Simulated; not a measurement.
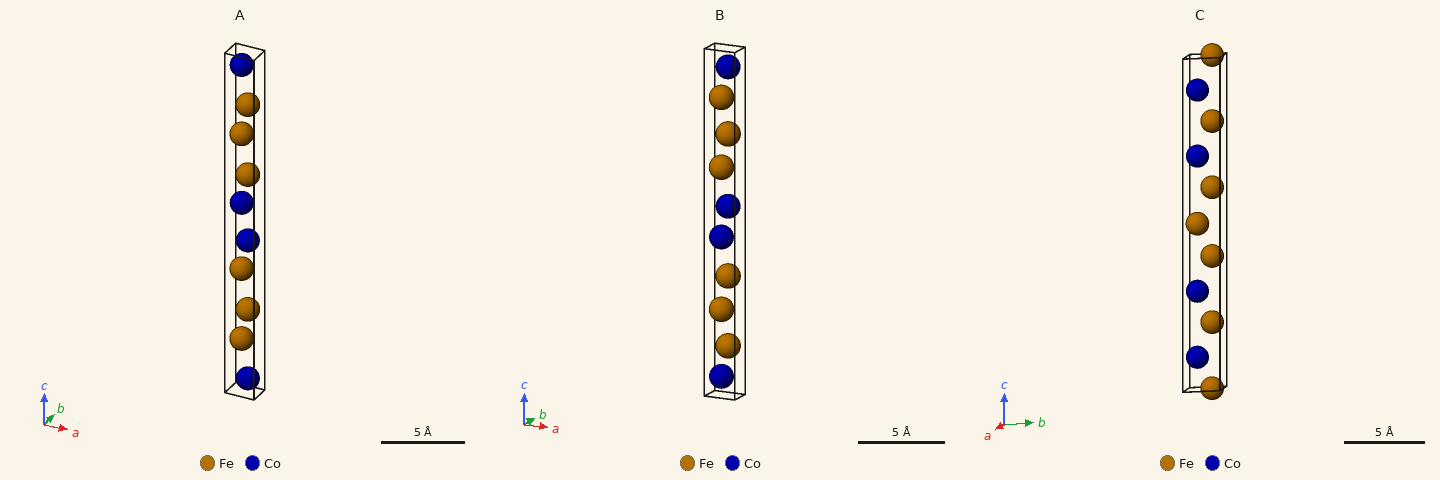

Three structures of Fe$_{3}$Co$_{2}$, each relaxed to rest (conventional cells in solid outline, small ones repeated, each panel with its own scale). Method: DFT PBE, scalar-relativistic, plane waves, PAW, with collinear spins.

> Give the type and space group of each panel.

A: 10 atoms a cell on a primitive hexagonal lattice, P6_3/mmc; B: 10 atoms a cell on a primitive hexagonal lattice, P-3m1; C: 10 atoms a cell on a primitive hexagonal lattice, P-6m2.

> Rank them by energy, lowest first.

B, then A (+31 meV/atom) and C (+44 meV/atom), energies at zero smearing.

> Collect the results in a table.

| panel | structure | E − E(lowest) (meV/atom) | volume (Å³/atom) | gap (eV) |
| --- | --- | --- | --- | --- |
| B | P-3m1 | 0 | 11.0 | metal |
| A | P6_3/mmc | 31 | 11.5 | metal |
| C | P-6m2 | 44 | 11.5 | metal |

Some of these may be structure types tried for this composition rather than known phases, and the most stable form need not be among them. Gaps are taken on the k-mesh, the band path or extra points of each run.

Time and hardware: 3 timed runs behind this (inputs of 10 atoms) needed 4 to 9.3 min of wall time each, on 1 to 4 threads of Intel Xeon 6975P-C (Granite Rapids) or Intel Xeon at 2.7 GHz. The hosts were shared, so the times are rough. The program was a development build.
